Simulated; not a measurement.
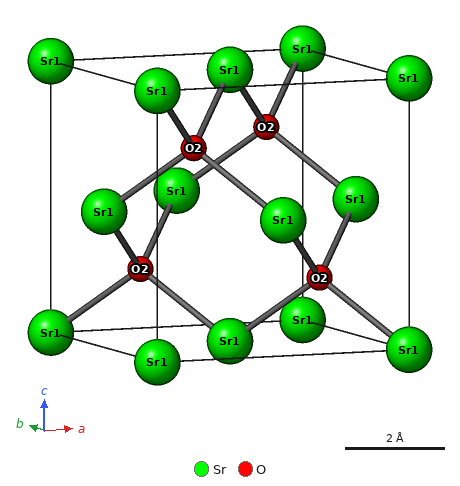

Reference structure: a crystal of SrO (built on the zincblende type). The picture is a ball-and-stick view of the conventional cell (4 times the calculation's cell), seen slightly off an axis. Lengths and directions refer to the drawn axes.

The calculation used DFT PBEsol, scalar-relativistic, plane waves, PAW. Set-up: plane-wave cutoff 420 eV; k-point mesh 10 × 10 × 10; occupations gaussian; smearing width 0.05 eV; no spin polarisation.

The variant: All lengths are scaled by −0.7 % (volume −2.0 %), the atoms keeping their fractional coordinates. No relaxation follows.

### What does the calculation give for the changed structure?

Near-neighbour distances before and after: O–Sr 2.398 → 2.382 Å. The space group stays F-43m (No. 216). The energy rises by 1.8 meV per atom. Pressure: 0.0 GPa before, 1.4 GPa after. All forces vanish by symmetry.

Of two timed runs behind this (PBEsol single point; inputs of 2 atoms), the shorter took 1.4 s of wall time and the longer 1.5 s, on 4 threads (processor not recorded). The program was a development build.
